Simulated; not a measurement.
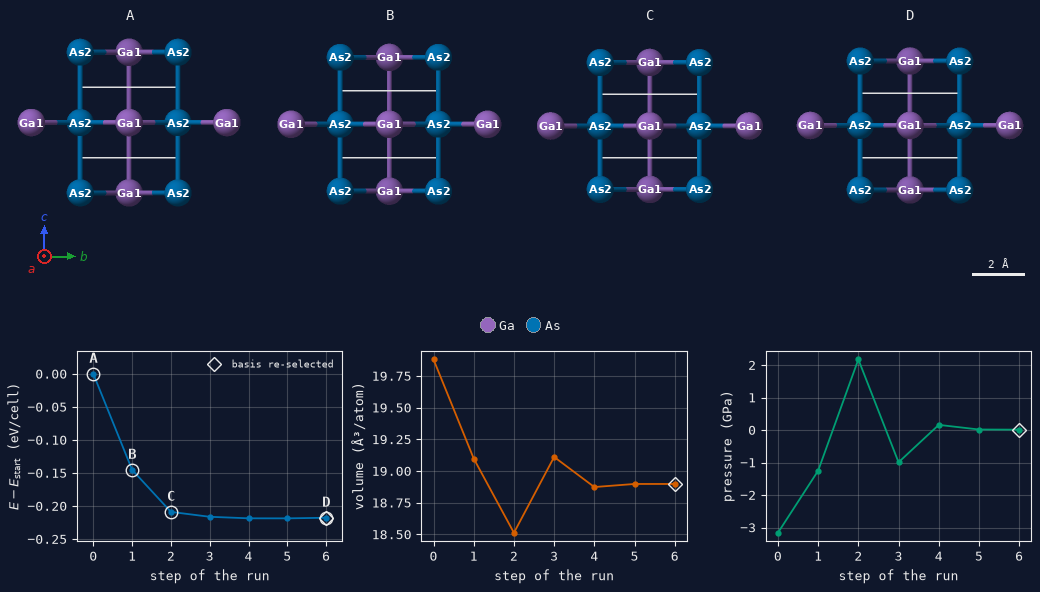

Frames of a relaxation of crystalline GaAs (a generated structure, set up in P4/mmm), marked on the history of the run. The picture is a ball-and-stick view of the cell of the calculation, seen along the a axis.

The run lets cell and atoms move.

Theory: Kohn-Sham DFT of a periodic cell, PBEsol0, built-in PAW.

Input
```yaml
crystal:
  lattice:
    - [3.81014, 0.0, 0.0]
    - [0.0, 3.81014, 0.0]
    - [0.0, 0.0, 2.73891]
  atoms:
    - { symbol: Ga, position: [0.5, 0.5, 0.5] }
    - { symbol: As, position: [0.0, 0.0, 0.5] }
hamiltonian:
  xc: { exchange: pbesol, correlation: pbesol, exx: { coeff: 0.25 } }
  pseudopotentials: { kind: paw }
kpoints:
  mp_grid: { grid: [4, 4, 5] }
scf:
  occupations: { method: fermi_dirac, width: 0.05 }
output:
  forces: true
  stress: true
  eigenvalues: true
relax:
  f_tol: 0.01
  max_steps: 40
  cell: { stress_tol: 0.05 }
```

What happens along the run?

The energy falls by 0.218 eV per cell of the calculation in 5 accepted moves (6 points after the start). All forces vanish by symmetry, so only the cell relaxes. The pressure goes from −3.16 to 0.01 GPa. At 1 point the geometry stayed and the basis and grid were re-selected for the new cell (energy shift of 0.9 meV per cell of the calculation at most each time). The atoms keep their places relative to the cell (all moves are under 0.005 Å). The volume changes by −4.9 %, with a = b 3.810 → 3.879 Å (+1.8 %), c 2.739 → 2.512 Å (−8.3 %). Among the contacts that change: As2–As2 2.739 → 2.512 Å, Ga1–Ga1 2.739 → 2.512 Å, Ga1–As2 2.694 → 2.743 Å. The space group stays P4/mmm (No. 123). The run took 72 s on 1 × NVIDIA H100 80GB HBM3 with 2 threads of AMD EPYC 7R13 Processor (Zen 3) (shared host), peak memory 1.6 GiB. Energy changes below include the shifts from bases selected anew. From step 0 to 1: volume −3.9 %, energy −0.145 eV per cell of the calculation. From step 1 to 2: volume −3.1 %, energy −63.6 meV per cell of the calculation. From step 2 to 6: volume +2.1 %, energy −8.9 meV per cell of the calculation.

```csv
step,"E − E(0), meV/atom","pressure, GPa","volume, Å³/atom",note
0,0.00,-3.16,19.881,
1,-72.62,-1.25,19.099,
2,-104.42,2.17,18.513,
3,-108.11,-0.99,19.111,
4,-109.28,0.16,18.874,
5,-109.30,0.02,18.898,
6,-108.86,0.01,18.898,"same geometry, new basis"
```

Limits of the set-up: the k-point mesh may be coarse for a cell with partly filled bands.
